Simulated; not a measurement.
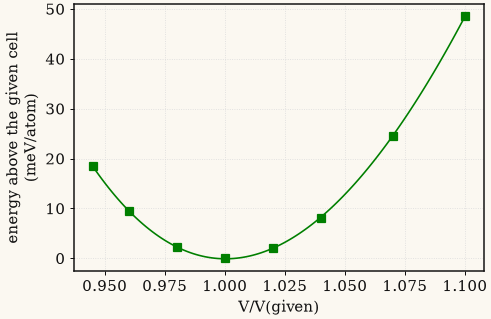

The plot gives the computed energy above the given cell against V/V(given) for GdB₂, space group P6/mmm (No. 191) (cell built by us, not taken from a database).

Structure:
```yaml
crystal:
  lattice:
    - [3.29452, 0.00000, 0.00000]
    - [-1.64726, 2.85313, 0.00000]
    - [0.00000, 0.00000, 3.95088]
  atoms:
    - { symbol: Gd, position: [0.00000, 0.00000, 0.00000] }
    - { symbol: B, position: [0.33333, 0.66667, 0.50000] }
    - { symbol: B, position: [0.66667, 0.33333, 0.50000] }
```

Computed with an electronic-structure code: plane-wave density functional theory, PAW datasets, Gaussian smearing 0.05 eV: equation of state, the given cell scaled in volume with shape and atoms relaxed at each volume (as far as symmetry leaves them free); third-order Birch-Murnaghan fit. Level: PBE, collinear spin. The state reached is ferromagnetic.

- PAW set: soft_2
- wave cutoff: 420 eV
- k mesh: 12×12×10
- symmetry use: detected

V(given) is 12.38 Å³/atom.

From this curve and the settings, what does the calculation give for the pressure and largest site moment at the same points?

The pressure falls from 9.1 GPa at V/V(given) 0.945 to −11.8 GPa at 1.100, and changes sign near 1.000. The largest site moment rises from 6.970 μB at V/V(given) 0.945 to 6.991 μB at 1.100.

```tsv
V/V(given)	pressure (GPa)	largest site moment (μB)
0.945	9.1	6.970
0.960	6.4	6.972
0.980	3.0	6.975
1.000	0.0	6.977
1.020	-2.7	6.976
1.040	-5.3	6.979
1.070	-8.8	6.986
1.100	-11.8	6.991
```

Keep in mind: not tested for a lower state.

Cost: 8 of the runs behind this (inputs of 3 atoms) took 12 to 30 s of wall time each (median 17 s), on 2 threads of Intel Xeon Platinum 8259CL (Skylake/Cascade Lake). Launch command: `dft run input.yaml --threads 2 --pin off --max-ram 3072MiB --backend cpu --events-out ev --progress --plain --runs-dir out`. The hosts were shared, and the program was a development build.
